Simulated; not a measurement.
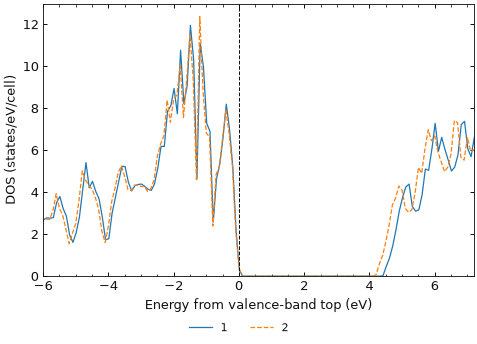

Total densities of states of BeH₂, space group Cc, 24 atoms in the cell, by two methods on the same cell. Each is counted from its own valence-band top.

### Which curve is which? The methods: PBE, PBEsol.

1 is PBE; 2 is PBEsol. PBE gives a gap of 4.43 eV and PBEsol gives a gap of 4.20 eV.

Settings. PBE: DFT PBE, scalar-relativistic, plane waves, PAW, no spin polarisation, 6×6×4 k mesh, 420 eV cutoff, Gaussian smearing of 0.02 eV. PBEsol: DFT PBEsol, scalar-relativistic, plane waves, PAW, no spin polarisation, 6×6×4 k mesh, 420 eV cutoff, Gaussian smearing of 0.02 eV.

The structure is an invented one, so it need not be a known or stable phase.

Time and hardware: of two timed runs behind this (inputs of 24 atoms), the shorter needed 6.8 min of wall time and the longer 6.9 min, on one thread of Arm Neoverse V1. The hosts were shared, and the program was a development build.
